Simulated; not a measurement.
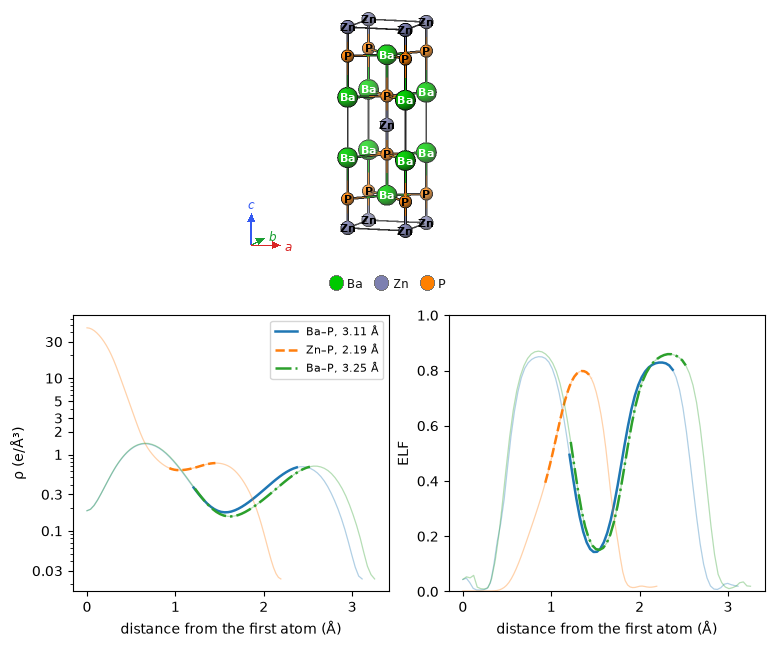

Figure 1: Ba2ZnP2. Valence pseudo-density and ELF along straight lines between neighbouring atoms. Thin, pale parts lie inside the atomic spheres. The structure is drawn too.

Space group I4/mmm; a generated structure, not necessarily the stable one; changed on purpose from its base cell (volume × 0.94, shape and atoms relaxed); computed pressure about 2 GPa in this cell.

Method: DFT PBE, scalar-relativistic, plane waves, PAW.

In a PAW calculation such maps are meaningful between the atoms, not at the nuclei.

### What can be read from the curves?

Ba–P (3.11 Å): ρ is about 0.17 e/Å³ halfway; the ELF peaks at about 0.85 in the valence shell of P, 0.9 Å from its nucleus, and drops to about 0.15 between the two atoms (no shared electron pair shows on this line).
Zn–P (2.19 Å): ρ is about 0.63 e/Å³ halfway; the ELF peaks at about 0.80 in the valence shell of P, 0.8 Å from its nucleus, and is about 0.60 at the midpoint.
Ba–P (3.25 Å): ρ at the midpoint is about 0.15 e/Å³; the ELF peaks at about 0.85 in the valence shell of P, 0.9 Å from its nucleus, and drops to about 0.15 between the two atoms; no shared electron pair shows on this line.

The PBE fixed-volume relaxation behind this (5 atoms in its input) took 2.4 min on one thread of Arm Neoverse V2, with a peak memory of 0.67 GiB. Launch command: `dft run input.yaml --threads 1 --pin off --max-ram 2560MiB --backend cpu --events-out ev --progress --plain --runs-dir out`. The host was shared, and the program was a development build.
